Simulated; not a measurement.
TiMo

Input file:

```
crystal:
  lattice:
    - [1.5837089584, -2.2628514242, 0.0]
    - [1.5837089584, 2.2628514242, 0.0]
    - [0.0, 0.0, 18.2627485061]
  atoms:
    - { symbol: Ti, position: [0.75, 0.25, 0.9350496588] }
    - { symbol: Ti, position: [0.25, 0.75, 0.0649503412] }
    - { symbol: Ti, position: [0.75, 0.25, 0.1969771115] }
    - { symbol: Ti, position: [0.25, 0.75, 0.8030228885] }
    - { symbol: Mo, position: [0.25, 0.75, 0.3185534605] }
    - { symbol: Mo, position: [0.75, 0.25, 0.4391760321] }
    - { symbol: Mo, position: [0.25, 0.75, 0.5608239679] }
    - { symbol: Mo, position: [0.75, 0.25, 0.6814465395] }
basis:
  ecutwfc: 420
kpoints:
  mp_grid: { grid: [12, 12, 2] }
hamiltonian:
  xc: pbe
scf:
  occupations: { method: gaussian, width: 0.1 }
output:
  forces: true
  stress: true
  eigenvalues: true
  write_density: true
  write_potential: true
  elf: true
  volumetric_format: npy
relax:
  adjacent_minimum: "off"
  f_tol: 0.01
  max_steps: 80
  cell: { stress_tol: 0.05 }
```

Command:

```sh
dft run input.yaml --threads 1 --pin off --max-ram 2560MiB --backend cpu --events-out ev --progress --plain --runs-dir out
```

Below, planes, directions and counts refer to the conventional cell (a = 3.15 Å, b = 4.57 Å, c = 18.22 Å, α = 90.00°, β = 90.00°, γ = 90.00°).

The fields are those of the run's last geometry, not of the input's.

Space group Cmme; a generated structure, not necessarily the stable one; computed without spin polarisation.

The calculation used DFT PBE, scalar-relativistic, plane waves, PAW.

**What can the converged valence pseudo-density and electron localisation function tell about the bonding?**

Mo–Mo (2.70 Å): ρ is about 0.4 e/Å³ halfway; the ELF is about 0.30 at the midpoint: no shared electron pair shows on this line.
Ti–Mo (2.71 Å): the density is about 0.31 e/Å³ at the midpoint; the ELF is about 0.25 at the midpoint (no shared electron pair shows on this line).
Ti–Ti (2.83 Å): ρ is about 0.19 e/Å³ halfway; the ELF is about 0.20 at the midpoint: no localised pair shows between them.
Ti–Ti (2.90 Å): the density is about 0.18 e/Å³ at the midpoint; the ELF is about 0.20 at the midpoint (no localised pair shows between them).

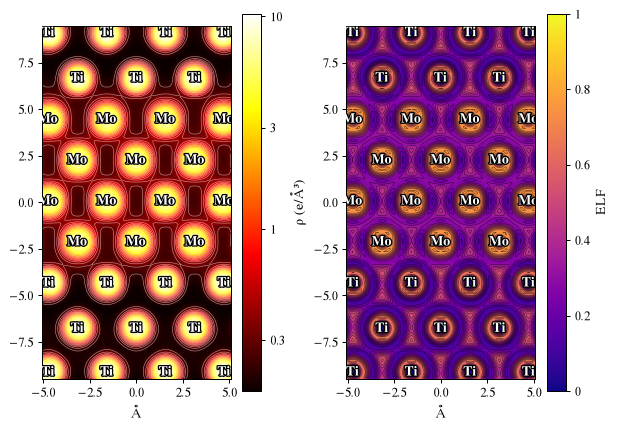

Computed valence pseudo-density and electron localisation function on the (010) plane of the conventional cell, in this order. 

Core electrons are frozen (PAW), and the valence fields are smoothed inside the atomic spheres.

The PBE cell relaxation behind this (8 atoms in its input) took 5.1 min (wall time) on one thread of Arm Neoverse V1, with a peak memory of 0.75 GiB. The host was shared, and the program was a development build.
